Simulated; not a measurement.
System: HfTe₂.

How it was computed, with an electronic-structure code: relaxed lattice of one prototype by several density functionals, zero stress, symmetry kept, spin-unpolarised plane waves.

- prototype: 1T (CdI2) bulk
- atoms in cell: 3
- periodic directions: 3

Predict the volume per atom by functional. The cases: r2SCAN+rVV10; PBE-D3(BJ); PBE-D4.

PBE-D3(BJ) gives 28.819 Å³, PBE-D4 29.063 Å³ and r2SCAN+rVV10 30.824 Å³.

```json
{"functional": "r2SCAN+rVV10", "volume per atom (Å³)": "30.824", "lattice constant a (Å)": "3.974", "lattice constant c (Å)": "6.760"}
{"functional": "PBE-D3(BJ)", "volume per atom (Å³)": "28.819", "lattice constant a (Å)": "3.890", "lattice constant c (Å)": "6.596"}
{"functional": "PBE-D4", "volume per atom (Å³)": "29.063", "lattice constant a (Å)": "3.903", "lattice constant c (Å)": "6.608"}
```

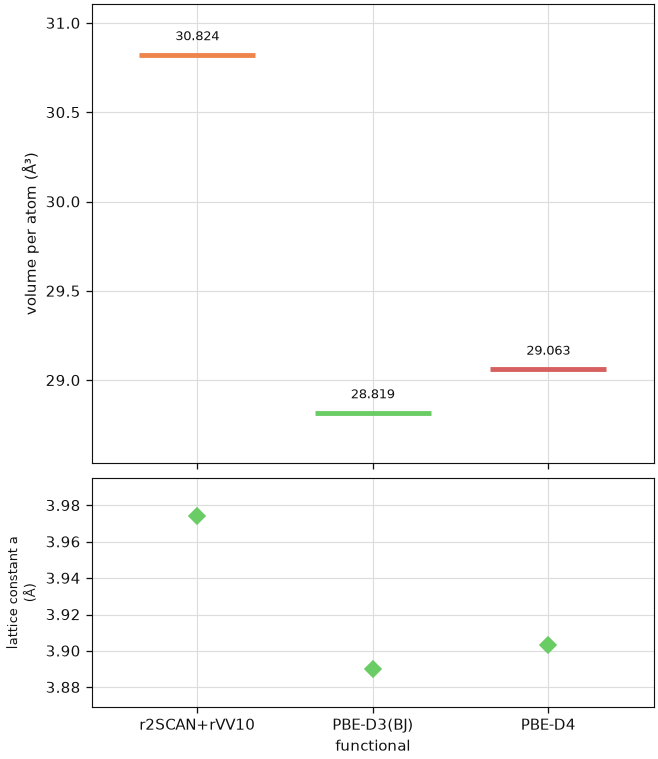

Wall-clock times with 3 atoms in the input: PBE-D3(BJ) relaxation, 15 s; PBE-D4 relaxation, 18 s; r2SCAN+rVV10 relaxation, 59 s. They ran on 4 threads of Arm Neoverse V1. Each time covers all that its run computed. The hosts were shared with other jobs. The program was a development build.
